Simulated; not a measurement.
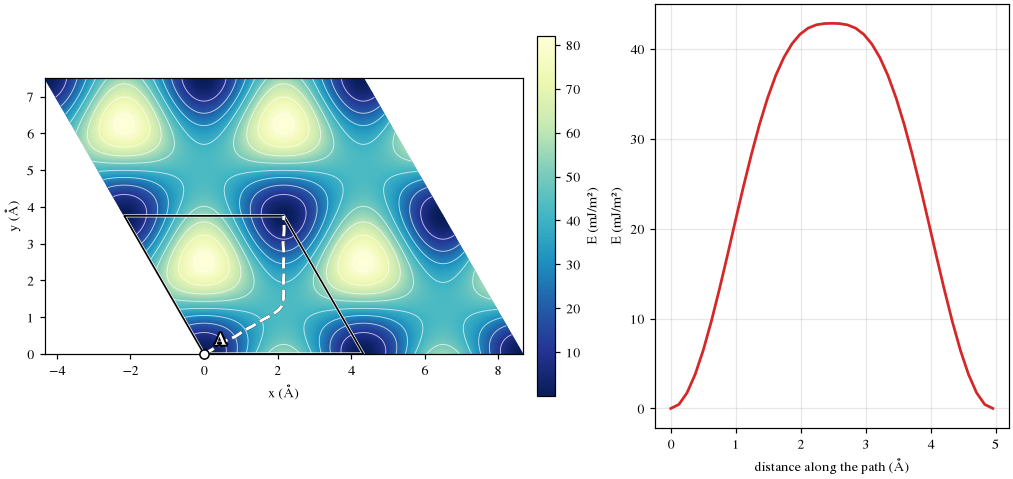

A bilayer of two InAs sheets of the honeycomb type (4 atoms in the cell). The upper layer of a bilayer is slid over the lower one; relaxed at each slide: nothing; the origin of the map has As4 above In1; the distance between the facing planes is held at 4.05 Å. Places are given modulo a cell vector. The map is drawn in real space over the plane of the slide. The grid has 9 × 9 points; 19 points were computed and 62 follow by symmetry. Energies are in mJ/m², from the lowest grid point. At a held distance the lowest stacking need not be the one that binds best once the distance relaxes. These are results of DFT PBE+D3(BJ), scalar-relativistic, plane waves, PAW, not measurements. Settings: cutoff 420 eV, k-mesh 6×6×1, gaussian smearing 0.05 eV, no spin polarisation.

The picture shows a smooth colour map with a few white contour lines, a line along the lowest path, the outline of one cell of the 2 × 2 shown, the energy along the path at the right, the start A. Between grid points the surface is interpolated.

> Describe the path and its barrier.

The easiest path leads from the well at (0/9, 0/9) of the cell vectors to its copy one period on. Its highest point lies about 43 mJ/m² above the bottom of the first well on the interpolated surface, at (6/9, 3/9) of the cell vectors. This is the barrier on the constrained surface; relaxing the other coordinates would change it.

PAW datasets: the set soft_1.

The run behind this (4 atoms in its input) needed 5.1 min of wall time on one thread of Arm Neoverse V1. Launch command: `dft run input.yaml --threads 1 --pin off --max-ram 3072MiB --backend cpu --events-out ev --progress --plain --runs-dir out`. The host was shared, and the program was a development build.
